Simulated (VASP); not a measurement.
Consider Cu.

```cif
data_structure
_symmetry_space_group_name_H-M 'P 1'
_symmetry_Int_Tables_number 1
_cell_length_a 2.9043
_cell_length_b 2.9043
_cell_length_c 2.9043
_cell_angle_alpha 90.000
_cell_angle_beta 90.000
_cell_angle_gamma 90.000
_cell_volume 24.50
loop_
_atom_site_label
_atom_site_type_symbol
_atom_site_fract_x
_atom_site_fract_y
_atom_site_fract_z
_atom_site_occupancy
Cu1 Cu 0.00000 0.00000 0.00000 1
Cu2 Cu 0.50000 0.50000 0.50000 1
```

Space group Im-3m; computed pressure about −2 GPa in this cell.

All numbers below come from Kohn-Sham DFT of a periodic cell, PBE, VASP PAW PBE potentials, recommended in VASP.

Q: Predict the valence pseudo-density and electron localisation function between the atoms.

A: Cu–Cu (2.52 Å): ρ is about 0.27 e/Å³ halfway; the ELF is about 0.25 at the midpoint: no localised pair shows between them.

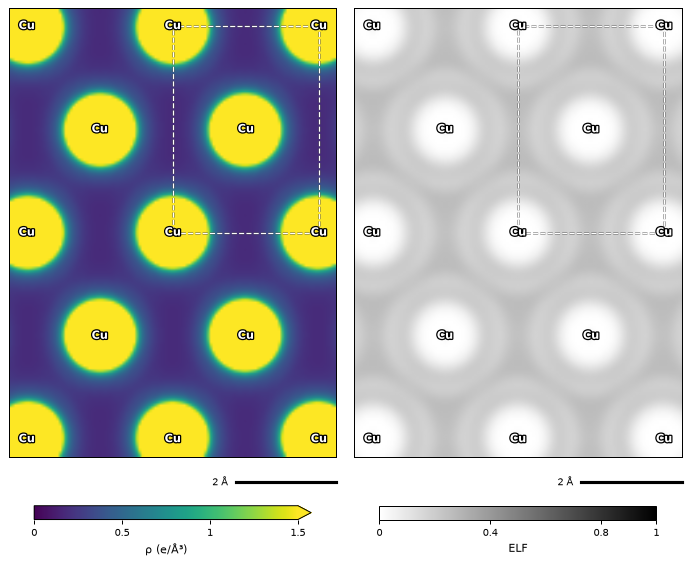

Computed valence pseudo-density and electron localisation function on the (101) plane of the conventional cell, in this order. 

The density is the valence pseudo-density of a PAW calculation; it isn't the true density close to the nuclei.

Cost: the PBE single point behind this took 8 s of wall time on one MPI rank of Intel Xeon 6975P-C (Granite Rapids). The command was `mpirun -np 1 vasp_std > vasp.out`. The host was shared, so the time is rough.
